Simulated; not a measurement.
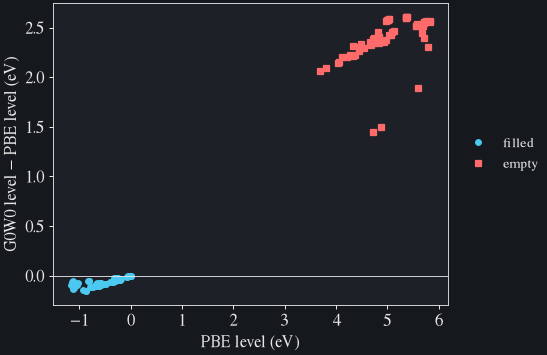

Change of each level from PBE to G0W0 against its PBE energy, both sets counted from their own valence top.

System: KScO₂, space group R-3m (No. 166), 4 atoms in the primitive cell, relaxed with r2SCAN; a = 3.213 Å, c = 18.315 Å (hexagonal axes). Starting point: PBE, built-in PAW set, no spin polarisation, no spin-orbit coupling, 6×6×6 k mesh, 420 eV cutoff, fixed occupations. Many-body step: G0W0 with empty bands 162, screening cutoff 120 eV and frequency treatment contour deformation.

> By how much does the gap open?

Over the k points that were corrected, the smallest gap goes from 3.68 eV in PBE (Γ to F) to 5.74 eV in G0W0 (Γ to F), a change of +2.06 eV (+56 %).

> Is the correction a rigid shift of the empty levels?

Counted from the valence top, the lowest empty level moves by +2.06 eV at F, +1.45 eV at Γ and +2.31 eV at L; over the 32 points that were corrected the shifts run from +1.45 to +2.58 eV: a spread of 1.13 eV on a mean of 2.27 eV, so one scissor shift doesn't describe this level. Only two empty levels a point were corrected, so a higher one could drop under them. The top filled level also moves against the valence top, by −0.16 eV at (0.17, −0.50, −0.17).

> What are the quasiparticle weights at the band edges?

The quasiparticle weight (renormalisation factor) lies between 0.75 and 0.84 for the top filled and first empty levels.

```
k point  PBE direct gap (eV)  G0W0 direct gap (eV)
      F                 4.16                  6.32
      Γ                 4.71                  6.16
      L                 5.09                  7.52
```

The cell was built by a generator and needn't be a form met in nature. Bands, cutoffs and mesh are finite, so these values aren't at the basis limit.

Time and hardware: the run behind this (4 atoms in its input) took 9.2 min on 2 threads (processor not recorded). The program was a development build.
